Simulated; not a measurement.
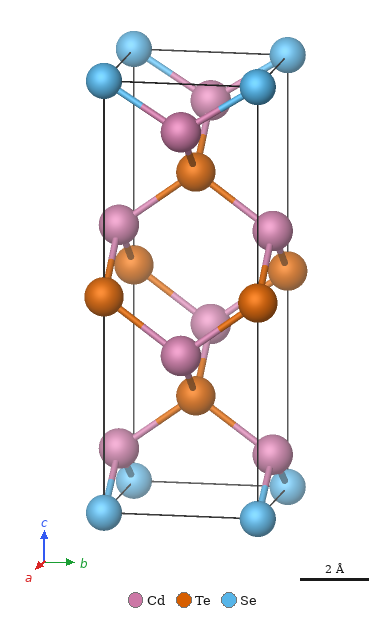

The figure gives a ball-and-stick picture of the atoms, viewed slightly off an axis. The conventional unit cell is drawn as a box. Cell: a = 4.61 Å, b = 4.61 Å, c = 12.99 Å, α = 90.00°, β = 90.00°, γ = 90.00°.

The structure was taken from a structure type filled with these elements by a generator (whether the compound takes this form wasn't checked). Earlier steps of the study may have refined or changed the cell and positions. A calculation with the program used it as input.

Q: Notes on the structure:

A: The solid is Cd4Te3Se. Its lattice is primitive tetragonal, its space group P-4m2 (No. 115). Content of the cell: 4 Cd, 3 Te, 1 Se (Z = 1). Each Te has four Cd in a tetrahedral arrangement at about 2.9 Å. Each Se has four Cd in a distorted tetrahedral arrangement at about 2.7 Å. Cd takes two kinds of site: 2g with four Te in a tetrahedral arrangement at about 2.9 Å; 2g with two Te and two Se in a tetrahedral arrangement (about 2.9 Å to Te, 2.7 Å to Se). The bonds build a three-dimensional framework.

Computational set-up: DFT LDA, scalar-relativistic, plane waves, PAW, a cutoff energy of 420 eV, 8×8×4 k-mesh, Gaussian smearing of 0.02 eV, no spin polarisation.

Q: Metal or not?

A: A semiconductor at this level, with a gap of 0.23 eV, direct.

Q: How are the electrons shared out in a Bader analysis?

A: Cd +0.45 to +0.55 e; Te -0.44 e; Se -0.66 e.

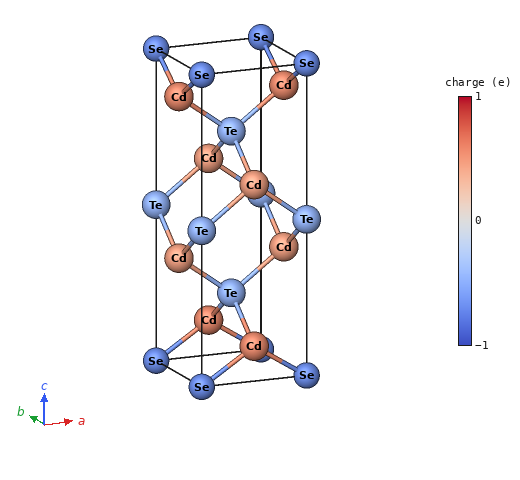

The atoms coloured by those charges. The run's cell of 8 atoms is drawn.

Q: Are forces and stress small enough to call this relaxed?

A: No. The largest force is 0.02 eV/Å. The pressure is -3.7 GPa, so the cell would contract.

The LDA single point behind this (8 atoms in its input) took 6.7 min (wall time) on one thread of Intel Xeon Platinum 8488C (Sapphire Rapids), with a peak memory of 1.9 GiB. The command was `dft run input.yaml --threads 1 --pin off --max-ram 2560MiB --backend cpu --events-out ev --progress --plain --runs-dir out`. The host was shared with other jobs. The program was a development build.
